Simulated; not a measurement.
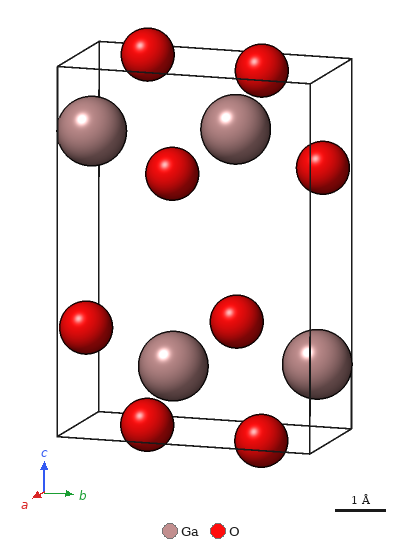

An orthographic spheres-only view of the structure, slightly off an axis. Lines trace the edges of the simulation cell.

Input used:
```yaml
crystal:
  lattice:
    - [3.046699724, 0.0028060134, 0.0086157208]
    - [-0.0095331182, 5.3006624915, -0.012752565]
    - [-0.0553212482, -0.123785419, 7.5695525433]
  atoms:
    - { symbol: Ga, position: [0.2898747714, 0.9120178498, 0.1899757733] }
    - { symbol: Ga, position: [0.7120092214, 0.4120184341, 0.1903932429] }
    - { symbol: Ga, position: [0.7101252286, 0.0879821502, 0.8100242267] }
    - { symbol: Ga, position: [0.2879907786, 0.5879815659, 0.8096067571] }
    - { symbol: O, position: [0.3510076933, 0.2498761964, 0.9998724937] }
    - { symbol: O, position: [0.6489923067, 0.7501238036, 0.0001275063] }
    - { symbol: O, position: [0.2066080011, 0.9196264715, 0.7155838145] }
    - { symbol: O, position: [0.7888668357, 0.419584826, 0.7155182547] }
    - { symbol: O, position: [0.7933919989, 0.0803735285, 0.2844161855] }
    - { symbol: O, position: [0.2111331643, 0.580415174, 0.2844817453] }
basis:
  ecutwfc: 420
kpoints:
  mp_grid: { grid: [10, 6, 4] }
  band_path:
    path:
      - [[0.0, 0.0, 0.0], [0.0, -0.5, 0.0]]
      - [[-0.5, 0.0, 0.0], [0.0, 0.0, 0.0], [0.0, 0.0, -0.5]]
      - [[0.5, 0.5, -0.5], [0.0, 0.0, 0.0], [0.5, 0.0, -0.5]]
      - [[0.0, 0.5, -0.5], [0.0, 0.0, 0.0], [0.5, -0.5, 0.0]]
    npoints: 14
hamiltonian:
  xc: pbe
scf:
  occupations: { method: gaussian, width: 0.02 }
  n_extra_bands: 25
output:
  forces: true
  stress: true
  eigenvalues: true
  populations: true
  dos: { projected: true, de: 0.02, nscf_kmesh: { grid: [15, 9, 6] } }
  bader: true
  write_density: true
  write_potential: true
  elf: true
  volumetric_format: npy
```
Run as:
```sh
dft run input.yaml --threads 1 --pin off --max-ram 2560MiB --backend cpu --events-out ev --progress --plain --runs-dir out
```

The calculation used an electronic-structure code, DFT PBE, scalar-relativistic, plane waves, PAW, with plane-wave cutoff 420 eV, a 10×6×4 k-point mesh, Gaussian smearing of 0.02 eV, no spin polarisation.

**State the Bader charges by element.**

Ga +1.85 e; O -1.29 to -1.21 e. The transfer is large, as in an ionic solid.

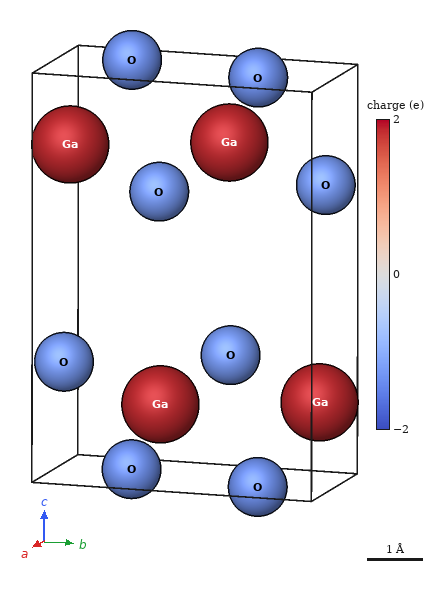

The atoms coloured by those charges.

The structure comes from a structure type filled with these elements by a generator (whether the compound takes this form wasn't checked). Earlier steps of the study, as a rule a relaxation of our own, may have changed the cell and positions, so they can lie some per cent off the listed ones. It went into a calculation with the program.

Run time: the PBE single point behind this (10 atoms in its input) took 4.9 min of wall time on one thread of AMD EPYC 7B13 (Zen 3), with a peak memory of 1.9 GiB. The host was shared with other jobs. The program was a development build.
